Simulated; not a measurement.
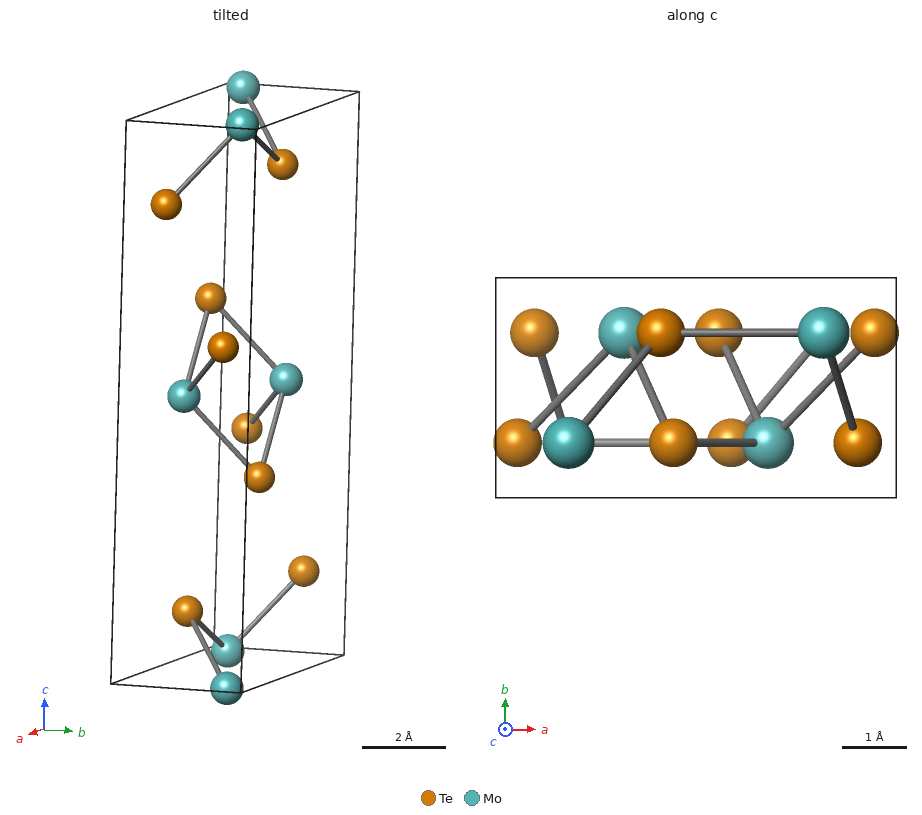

Figure: ball-and-stick view slightly off an axis and along the c axis. Thin lines show the conventional unit cell, with boundary atoms drawn in all their periodic places.

Q: Find the formula by counting the atoms in the cell.

A: Te$_{2}$Mo. The cell holds 8 Te, 4 Mo, counting shared atoms by their share.

Q: Give the crystal system and centring.

A: Primitive monoclinic.

Q: Space group?

A: P2_1/m (No. 11).

Q: What kind of network do the bonds form?

A: The contacts within bonding distance build Te2Mo layers parallel to (001).

It derives from a structure as deposited in the Crystallography Open Database. The cell was then strained or its atoms displaced on purpose. The atoms were relaxed in a fixed cell with DFT, PBE, plane-wave PAW, scalar-relativistic, frozen cores.

The run behind this (12 atoms in its input) needed 1.7 min of wall time on 4 threads of Intel Xeon 6975P-C (Granite Rapids), with a peak memory of 3 GiB. The host was shared, and the program was a development build.
